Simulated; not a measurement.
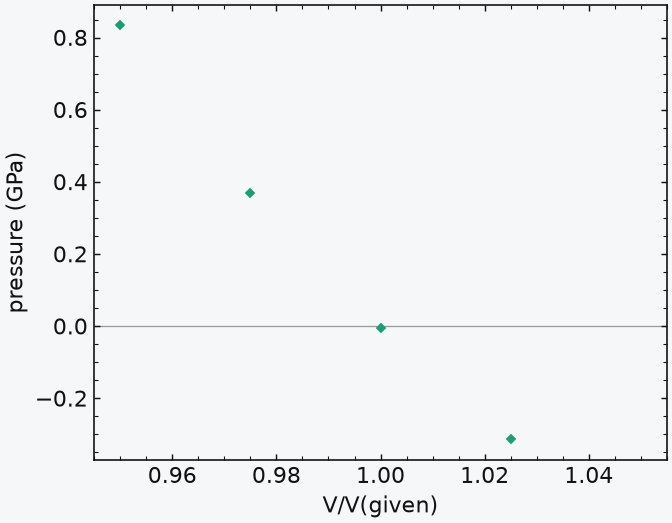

The picture above shows the pressure against V/V(given) for Cd, space group Fd-3m (No. 227).

Cell as given: a = 4.723 Å, b = 4.723 Å, c = 4.723 Å, α = 60.00°, β = 60.00°, γ = 60.00°; 2 atoms.

How it was computed, with an electronic-structure code: periodic Kohn-Sham DFT of a crystal at fixed atoms, scaled to the stated factor times the given cell; pressure positive in compression. Level: PBE.

method frozen-core PAW; relativity scalar; k mesh 9×9×9; occupations Fermi–Dirac; smearing width 0.08 eV; wave cutoff 420 eV; PAW set soft_2.

V(given) is 37.26 Å³/atom.

The point at V/V(given) 1.050 is left out of the plot. What does the calculation give there?

```csv
V/V(given),pressure (GPa)
1.050,-0.573
```

Time and hardware: 5 timed runs behind this (inputs of 2 atoms) needed 3.9 to 19 s of wall time each (median 5.4 s), on one thread of Arm Neoverse V1. The hosts were shared, and the program was a development build.
